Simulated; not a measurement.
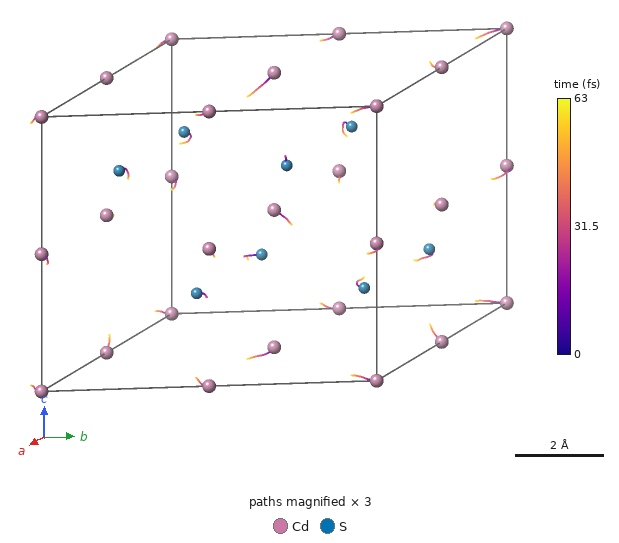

Molecular dynamics of a 16-atom cell of CdS (built on the NiAs type), of which 63 fs are on record. Lines trace each atom's path, coloured by time; spheres stand at the starting positions. The excursions are magnified 3 times. Seen slightly off an axis in the simulation cell.

All numbers below come from DFT, PBEsol, plane waves, PAW. Run with plane-wave cutoff 420 eV; k-point mesh 3 × 3 × 3; Fermi-Dirac smearing 0.026 eV; Langevin thermostat and barostat (NPT); set temperature 300 K; time step 3 fs.

Input
```yaml
crystal:
  lattice:
    - [7.6820831481, 1.0e-10, 0.0]
    - [-3.8410415741, 6.6528791602, 0.0]
    - [0.0, 0.0, 6.4452706236]
  atoms:
    - { symbol: Cd, position: [0.0, 0.0, 0.0] }
    - { symbol: Cd, position: [0.0, 0.0, 0.5] }
    - { symbol: S, position: [0.1666666667, 0.3333333333, 0.25] }
    - { symbol: S, position: [0.3333333333, 0.1666666667, 0.75] }
    - { symbol: Cd, position: [0.0, 0.5, 0.0] }
    - { symbol: Cd, position: [0.0, 0.5, 0.5] }
    - { symbol: S, position: [0.1666666667, 0.8333333333, 0.25] }
    - { symbol: S, position: [0.3333333333, 0.6666666667, 0.75] }
    - { symbol: Cd, position: [0.5, 0.0, 0.0] }
    - { symbol: Cd, position: [0.5, 0.0, 0.5] }
    - { symbol: S, position: [0.6666666667, 0.3333333333, 0.25] }
    - { symbol: S, position: [0.8333333333, 0.1666666667, 0.75] }
    - { symbol: Cd, position: [0.5, 0.5, 0.0] }
    - { symbol: Cd, position: [0.5, 0.5, 0.5] }
    - { symbol: S, position: [0.6666666667, 0.8333333333, 0.25] }
    - { symbol: S, position: [0.8333333333, 0.6666666667, 0.75] }
kpoints:
  mp_grid: { grid: [3, 3, 3] }
hamiltonian:
  xc: pbesol
scf:
  occupations: { method: fermi_dirac, width: 0.026 }
md:
  ensemble: npt_langevin
  temperature: 300
  timestep: 3.0
  n_steps: 40
  initial_velocities: maxwell_boltzmann
  seed: 1806
```

Run as
```bash
dft run input.yaml --threads 4 --pin off --max-ram 3686MiB --backend cpu --events-out ev --progress --plain --runs-dir out
```

Question: How do the atoms move?

Answer: Root-mean-square distances from the starting positions over the second half, with the common drift of all atoms taken out: Cd 0.12 Å, S 0.10 Å. The run lasts only 63 fs, too short to tell vibration from diffusion. Over the second half the temperature averages 238 K (spread ±10 K). The potential energy is still drifting at the end, so the run hasn't reached equilibrium. The potential energy in the second half lies on average 14.9 meV per atom above the first frame. The mean pressure there is 1.4 GPa. The volume ends −4.4 % from the start. The run was cut off by its time limit after 21 steps.

Cost: 7.6 min on 4 threads of Arm Neoverse N1, with other jobs on the host, peak memory 1.6 GiB.
